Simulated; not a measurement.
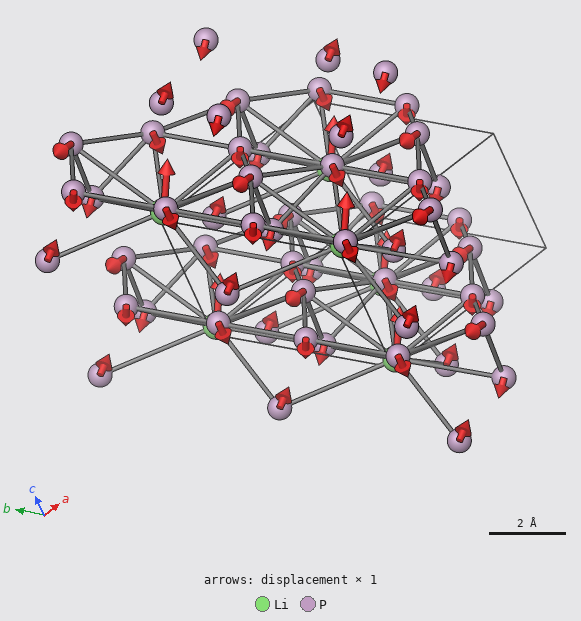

A relaxation of solid LiP₅ (a generated structure, set up in Cm) (coarse preliminary run). The starting structure is drawn; red arrows show the displacements (the part carried along by the change of the cell is left out), at their true length.

A ball-and-stick model of the conventional cell (2 times the calculation's cell), repeated 1 × 1 × 2 with one cell outlined, seen from a free direction. Lengths and directions refer to the drawn axes.

Theory: DFT PBE, scalar-relativistic, plane waves, PAW. (plane-wave cutoff 420 eV; k-point mesh 4 × 4 × 4; occupations gaussian; smearing width 0.1 eV; no spin polarisation; cell and atoms relaxed; force threshold 0.04 eV/Å; at most 70 steps)

Atoms of which element are displaced furthest, and by how much?

Answer. Lithium: up to 1.45 Å, against 1.04 Å for phosphorus.

What happened in the run?

Answer. The atom that moves furthest relative to the cell is the Li atom (1.45 Å along [1 0 3]). By element the largest moves are Li 1.45 Å, P 1.04 Å. The volume changes by +21.7 %, with a 9.285 → 10.091 Å (+8.7 %), b 5.268 → 5.318 Å (+0.9 %), c 5.450 → 5.260 Å (−3.5 %), β 125.7° → 111.1°. Near-neighbour distances that change, for instance: P–P 2.549 → 3.958 Å, P–P 3.100 → 2.159 Å, Li–P 3.339 → 4.165 Å, P–P 3.062 → 2.239 Å. New bonds form, among them: P–P (2.82 → 2.19 Å), P–P (3.10 → 2.16 Å). Bonds break, among them: P–P (2.36 → 3.11 Å), P–P (2.39 → 3.12 Å). Bond angles that change, for instance: Li–P–P 61.5° → 64.9°. The space group stays Cm (No. 8). The energy falls by 2.894 eV per cell of the calculation in 26 accepted moves (29 points after the start). The largest force component goes from 0.56 to 0.026 eV/Å. Pressure: −5.66 GPa at the start and 0.07 GPa at the end. The line search rejected the trial step at point 26 of the run, counted from 0. The SCF was repeated twice at an unchanged geometry on a basis and grid sized afresh for the cell, which shifted the energy by 59.2 meV per cell of the calculation at most.

Run time: the PBE cell relaxation behind this (6 atoms in its input) took 5.5 min of wall time on one thread of Intel Xeon at 2.5 GHz (Skylake/Cascade Lake), with a peak memory of 0.39 GiB. The command was `dft run input.yaml --threads 1 --pin off --max-ram 2560MiB --backend cpu --events-out ev --progress --plain --runs-dir out`. The host was shared, and the program was a development build.
